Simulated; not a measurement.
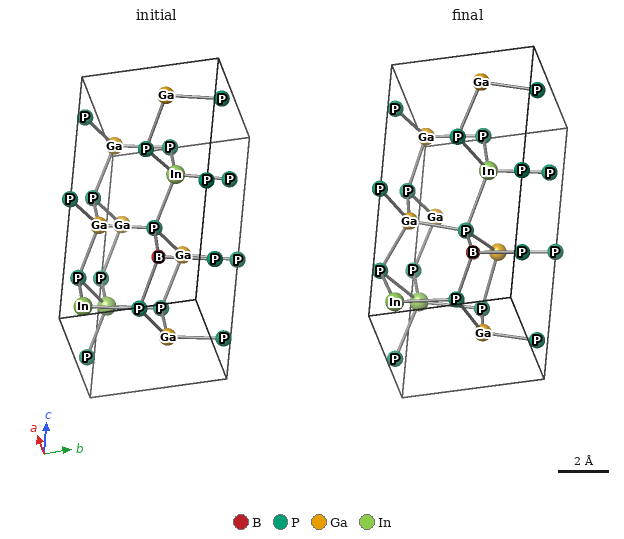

The structure of crystalline In3Ga6BP10 (a generated structure, set up in P1) (coarse preliminary run) before (left) and after (right) a relaxation, at one scale.

The picture is a ball-and-stick view of the cell of the calculation (origin shifted), seen from a free direction.

Case: elements placed on the zinc blende lattice with unlike neighbours.

Level of theory: DFT PBE, scalar-relativistic, plane waves, PAW. (plane-wave cutoff 420 eV; k-point mesh 2 × 2 × 2; occupations gaussian; smearing width 0.1 eV; mesh shifted by (0.5, 0.5, 0.5); no spin polarisation; cell and atoms relaxed; force threshold 0.04 eV/Å; at most 50 steps)

> Summarise the run.

After 6 accepted moves (7 points after the start) the energy has fallen by 5.865 eV per cell of the calculation. The largest force component goes from 4 to 0.007 eV/Å. The pressure goes from 15.10 to 0.04 GPa. The SCF was repeated once at an unchanged geometry on a basis and grid sized afresh for the cell, which shifted the energy by 18.0 meV per cell of the calculation at most. A P atom moves most relative to the cell: 0.41 Å along [1 0 −2]. Largest moves by element: P 0.41 Å, In 0.18 Å, Ga 0.13 Å, B 0.05 Å. The volume changes by +11.7 %, with a 6.539 → 6.738 Å (+3.0 %), b 6.539 → 6.759 Å (+3.4 %), c 9.989 → 10.391 Å (+4.0 %), α 83.7° → 84.2°, β 70.9° → 71.1°, γ 70.5° → 71.7°. Near-neighbour distances that change, for instance: In–P 2.275 → 2.597 Å, B–P 2.354 → 2.053 Å, In–P 2.264 → 2.560 Å, In–P 2.294 → 2.578 Å. Bond angles that change, for instance: P–In–P 109.8° → 124.6°, B–P–Ga 109.9° → 121.7°, In–P–In 112.2° → 101.1°. The space group stays P1 (No. 1).

Time and hardware: the PBE cell relaxation behind this (20 atoms in its input) took 66 s of wall time on 4 threads of AMD EPYC 7R43 (Zen 3), with a peak memory of 1.2 GiB. The command was `dft run input.yaml --threads 4 --pin off --max-ram 9216MiB --backend cpu --events-out ev --progress --plain --runs-dir out`. The host was shared, so the time is rough. The program was a development build.
